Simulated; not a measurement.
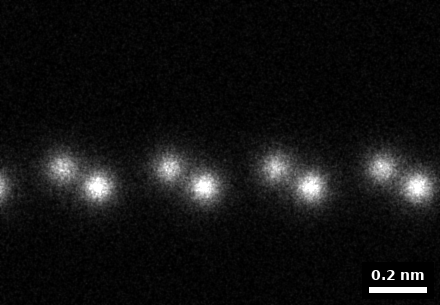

Cross-section of a slab of composition InAs, seen along a direction in its plane, the normal pointing up. Simulated as the projected potential of neutral atoms (B = 0.3 Å²) blurred by a 0.55 Å probe, the thin-sample limit of integrated differential phase contrast. Shot noise was added. Structure used: the geometry relaxed with DFT, PBE, plane waves, PAW; the starting structure was generated, so it need not be a known form of this composition.

> How many atomic planes does the slab have, and what do they hold from top to bottom?

2 planes (atoms within 0.35 Å in height count as one plane; some lie less than 0.7 Å apart in height):

| plane | content | depth below the top plane (Å) |
| --- | --- | --- |
| 1 | As | 0.0 |
| 2 | In | 0.7 |

> How thick is it, and how does it end on either side?

The outermost planes are 0.7 Å apart. The upper face ends in As and the lower in In, so the sequence of planes is different from the two sides.

Run time: the PBE relaxation behind this (2 atoms in its input) took 39 s (wall time) on one NVIDIA H100 GPU, with 2 threads of AMD EPYC 7R13 (Zen 3). The host was shared with other jobs. The program was a development build.
